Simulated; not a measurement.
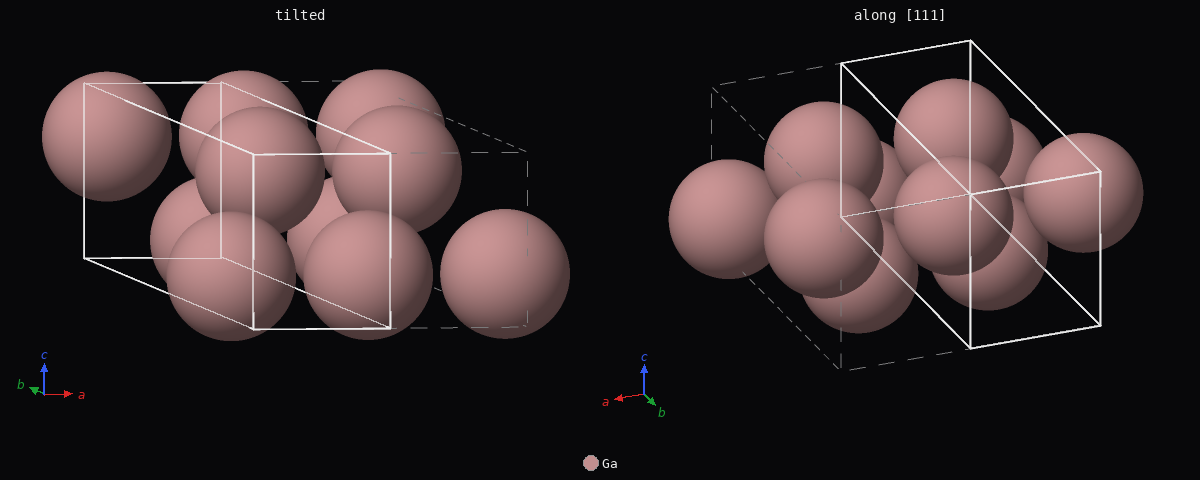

Space-filling drawing of the structure, looking slightly off an axis and along [111]. The solid box is one conventional unit cell, and 2×1×1 cells are shown. Cell: a = 2.794 Å, b = 8.251 Å, c = 3.338 Å, α = 90.00°, β = 93.47°, γ = 90.00°.

The element is gallium. The symmetry is that of C2/c (No. 15), on a base-centred monoclinic lattice. The cell holds four atoms.

Origin of the cell: a measured structure from the Crystallography Open Database. Earlier steps of the study may have refined or changed the cell and positions. It went into a calculation with the program.

Time and hardware: the run behind this (2 atoms in its input) needed 47 s of wall time on one thread of Intel Xeon Platinum 8259CL (Skylake/Cascade Lake). The host was shared, and the program was a development build.
